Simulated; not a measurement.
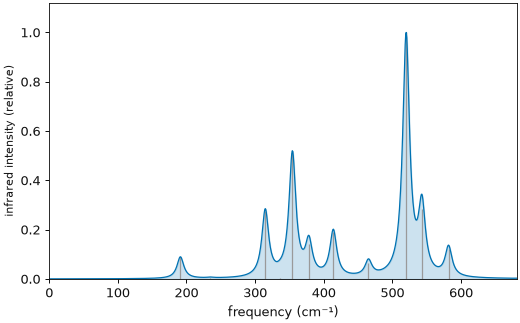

Computed with an electronic-structure code: perturbation theory at the zone centre of a relaxed insulator, optical modes (intensities summed over a level), dielectric tensors and Born charges, a negative frequency is imaginary, spin-unpolarised plane waves. Level: PBEsol.

- periodic directions: 3
- potentials: PAW
- wave cutoff: 420 eV
- k mesh: 6×6×6

Starting cell:
```yaml
crystal:
  lattice:
    - [2.44541, 1.41186, 4.40854]
    - [-2.44541, 1.41186, 4.40854]
    - [0.00000, -2.82372, 4.40854]
  atoms:
    - { symbol: Al, position: [0.39685, 0.39685, 0.39685] }
    - { symbol: Al, position: [0.60315, 0.60315, 0.60315] }
    - { symbol: Ga, position: [0.89544, 0.89544, 0.89544] }
    - { symbol: Ga, position: [0.10456, 0.10456, 0.10456] }
    - { symbol: O, position: [0.20622, 0.79378, 0.50000] }
    - { symbol: O, position: [0.68399, 0.00000, 0.31601] }
    - { symbol: O, position: [0.79378, 0.50000, 0.20622] }
    - { symbol: O, position: [0.50000, 0.20622, 0.79378] }
    - { symbol: O, position: [0.00000, 0.31601, 0.68399] }
    - { symbol: O, position: [0.31601, 0.68399, 0.00000] }
```

Figure. Infrared spectrum of the zone-centre phonons for AlGaO₃, space group R32 (No. 155) (cell built by us, not taken from a database). Lines are broadened by Lorentzians of 12 cm⁻¹ full width; the spectrum is scaled to its strongest line. These are zero-field (TO) frequencies; inactive modes don't show.

The strongest infrared line is at 520.0 cm⁻¹, followed by 354.3 (51 % of it), 543.0 (28 % of it) and 314.8 (28 % of it).

Caveats: empty bands loosely converged; reference bands not vouched for.

Time and hardware: the PBEsol phonon run behind this took 73 s of wall time on one NVIDIA H100 GPU, with 2 threads of AMD EPYC 7R13 (Zen 3). The host was shared with other jobs. The program was a development build.
